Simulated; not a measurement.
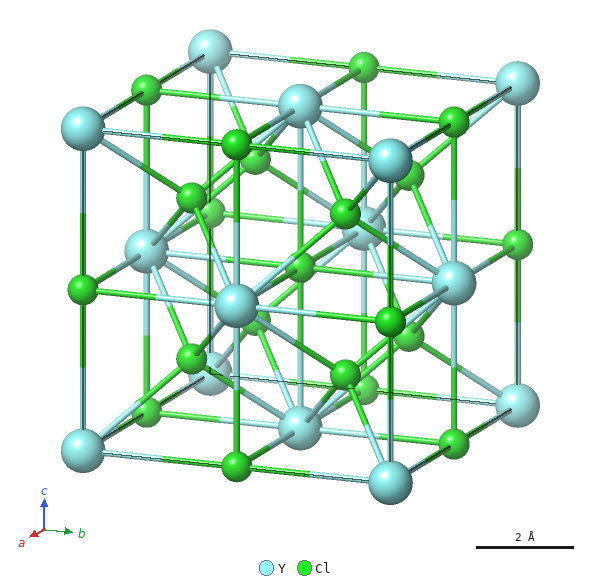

Crystal structure, ball-and-stick style, seen slightly off an axis. Thin lines show the conventional unit cell, with boundary atoms drawn in all their periodic places. Cell: a = 6.93 Å, b = 6.93 Å, c = 6.93 Å, α = 90.00°, β = 90.00°, γ = 90.00°.

It goes back to a structure type filled with these elements by a generator (whether the compound takes this form wasn't checked). Earlier steps of the study may have refined or changed the cell and positions. It went into a calculation with the program.

Q: Characterise what is shown.

A: It has the composition YCl$_{3}$. It is face-centred cubic, space group Fm-3m (No. 225). Its structure type: D0₃ (BiF₃ or Fe₃Al type). It has 16 atoms to the cell (4 Y, 12 Cl). Around each Y lie 14 Cl at about 3.0 to 3.5 Å. Cl takes two kinds of site: 4b with six Y in an octahedral arrangement at about 3.5 Å; 8c with four Y in a tetrahedral arrangement at about 3.0 Å. The bonds build a three-dimensional framework.

Method used: DFT PBE, scalar-relativistic, plane waves, PAW. It ran with plane waves up to 420 eV, k-points about 0.16 Å⁻¹ apart, Gaussian smearing of 0.05 eV, no spin polarisation.

Q: Is the electronic structure metallic or gapped?

A: A semiconductor at this level, with a gap of 2.17 eV, indirect.

Q: What are the atomic charges by Bader's partition?

A: Y +2.18 e; Cl -0.74 to -0.69 e.

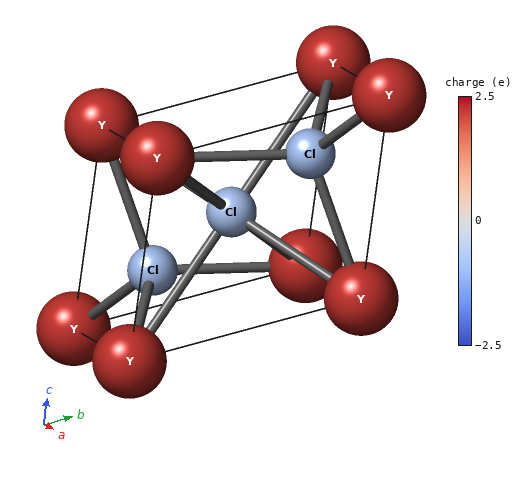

The atoms coloured by those charges. The run's cell of 4 atoms is drawn, so axes and origin can differ from the first picture.

Q: Is this the optimised geometry for these settings?

A: Yes. All forces vanish to within 0.01 eV/Å. The pressure is -0.1 GPa, close to zero.

A run of the PBE single point behind this (4 atoms in its input) took 18 s on 2 threads of Arm Neoverse V1, with a peak memory of 0.44 GiB. Launch command: `dft run input.yaml --threads 2 --pin off --max-ram 2662MiB --backend cpu --events-out ev --progress --plain --runs-dir out`. The host was shared, and the program was a development build.
